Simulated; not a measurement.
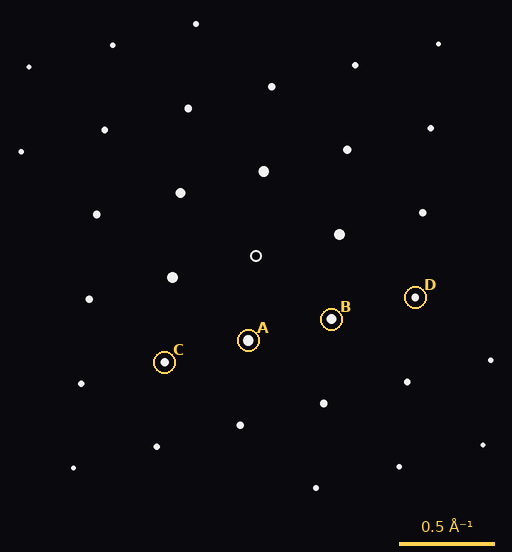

The pattern is a kinematic simulation for 200 kV electrons (no multiple scattering; isotropic B = 0.8 Å²). The zone axis points towards the electron source and the pattern is seen from the source side.

The sample is Zn, space group R-3m (No. 166), a = 2.740 Å, c = 6.599 Å (hexagonal axes). Structure: the geometry relaxed with the program, DFT r2SCAN, scalar-relativistic, plane waves, PAW; the starting structure was generated, so it need not be a known form of this composition.

```tsv
atom	site	symmetry	x	y	z
Zn	3b	-3m	0.3333	0.6667	0.1667
```

Spot A is indexed 0 -1 1 and spot B 0 -1 -2.

What are the indices of the remaining marked spots?

C = 2A − B = 0 -1 4 (d = 1.355 Å). D = −A + 2B = 0 -1 -5 (d = 1.153 Å).

Which zone axis is this?

The cross product of A and B is parallel to [100]; every spot obeys hu + kv + lw = 0.

Cost: the r2SCAN cell relaxation behind this took 3.9 min of wall time on one thread (processor not recorded). The program was a development build.
